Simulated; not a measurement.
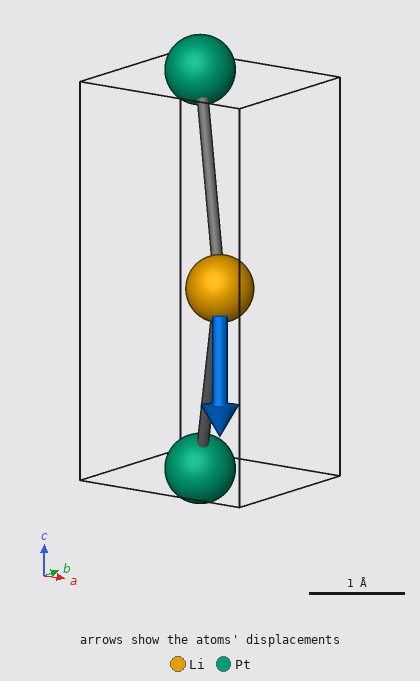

One vibrational mode of a crystal of LiPt (a generated structure) at the zone centre. The blue arrows give the relative displacements of the atoms. A ball-and-stick model of the cell of the calculation, seen slightly off an axis.

Level of theory: DFT PBE, scalar-relativistic, plane waves, PAW.

Input
```yaml
crystal:
  lattice:
    - [2.7597937286, 0.0, 0.0]
    - [-1.3798968643, 2.3900514782, 0.0]
    - [0.0, 0.0, 4.2336615465]
  atoms:
    - { symbol: Li, position: [0.6666666667, 0.3333333333, 0.5] }
    - { symbol: Pt, position: [0.3333333333, 0.6666666667, 0.0] }
basis:
  ecutwfc: 420
kpoints:
  mp_grid: { grid: [24, 24, 14] }
hamiltonian:
  xc: pbe
scf:
  occupations: { method: fermi_dirac, width: 0.15 }
output:
  eigenvalues: true
phonons:
  method: dfpt
  eigenvectors: true
```

Run as
```bash
dft run input.yaml --threads 1 --pin off --max-ram 2560MiB --backend cpu --events-out ev --progress --plain --runs-dir out
```

The frequencies depend somewhat on the k-mesh and the smearing.

Describe the mode and give its frequency.

This is the A₂″ mode at 413 cm⁻¹, the highest optical level, infrared-active by symmetry. The Pt atoms hardly move; the Li sublattice moves as a whole against them, along c; the kinetic energy is shared as Li 97 %, Pt 3 %. The crystal is a metal, so free carriers screen the infrared response.

The PBE phonon run behind this took 3.1 min of wall time on one thread of Arm Neoverse V2, with a peak memory of 1.5 GiB. The host was shared with other jobs. The program was a development build.
